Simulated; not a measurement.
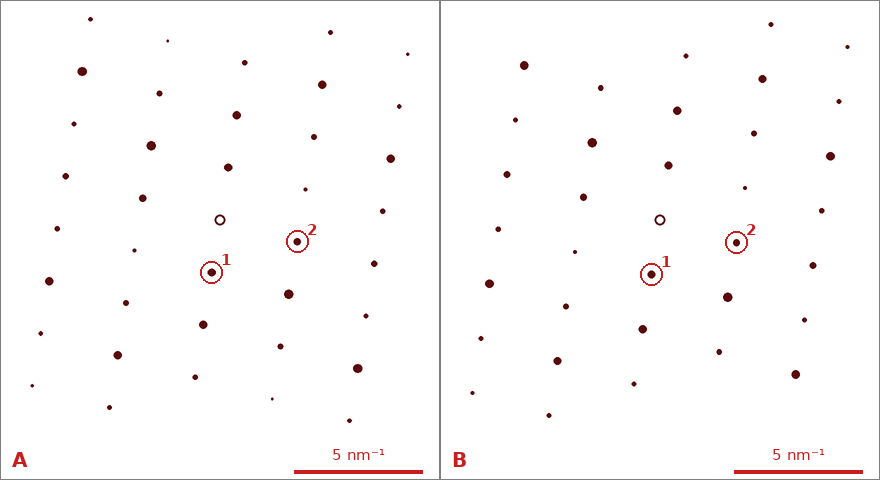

Kinematic electron diffraction patterns (200 kV, B = 0.5 Å², same scale) along [101] of the run's own cell, for the start and the end of one relaxation of Sn3O4 with DFT PBE, scalar-relativistic, plane waves, PAW. k mesh 12×12×8. The start is a generated model structure, and the relaxation ends in the nearest stationary point of its symmetry, not necessarily the ground state. Spot 1 is -1 -1 1 and spot 2 is 0 -1 0 in both.

Start structure:

```
CELL_PARAMETERS angstrom
7.25703 -1.63607 0.00000
7.25703 1.63607 0.00000
-0.29968 0.00000 5.71950
ATOMIC_POSITIONS crystal
Sn 0.75031 0.75031 0.25409
Sn 0.24969 0.24969 0.74591
Sn 0.00000 0.00000 0.00000
O 0.17724 0.17724 0.07133
O 0.82276 0.82276 0.92867
O 0.68005 0.68005 0.57556
O 0.31995 0.31995 0.42444
```

Which pattern belongs to the start structure, and which to the relaxed one?

Answer. B is the start: its cell gives d(1) = 4.609 Å, d(2) = 3.192 Å and an angle of 82.5°. A is the relaxed structure, with d(1) = 4.806 Å (+4.3 %), d(2) = 3.177 Å (-0.5 %) and 83.2°.

Summarise the relaxation behind the change.

Answer. The volume changed by +0.5 % to 19.50 Å³ an atom; with the mean shift removed, the atoms moved by up to 0.09 Å relative to the cell; the space group stayed C2/m (No. 12); the free energy fell by 2.1 meV an atom. Relaxed cell: a = 7.557 Å, b = 7.557 Å, c = 5.733 Å, α = 97.41°, β = 97.41°, γ = 24.87°.

Cost: the PBE cell relaxation behind this (7 atoms in its input) took 21 min (wall time) on one thread of Arm Neoverse V2, with a peak memory of 1.3 GiB. Launch command: `dft run input.yaml --threads 1 --pin off --max-ram 2560MiB --backend cpu --events-out ev --progress --plain --runs-dir out`. The host was shared, so the time is rough. The program was a development build.
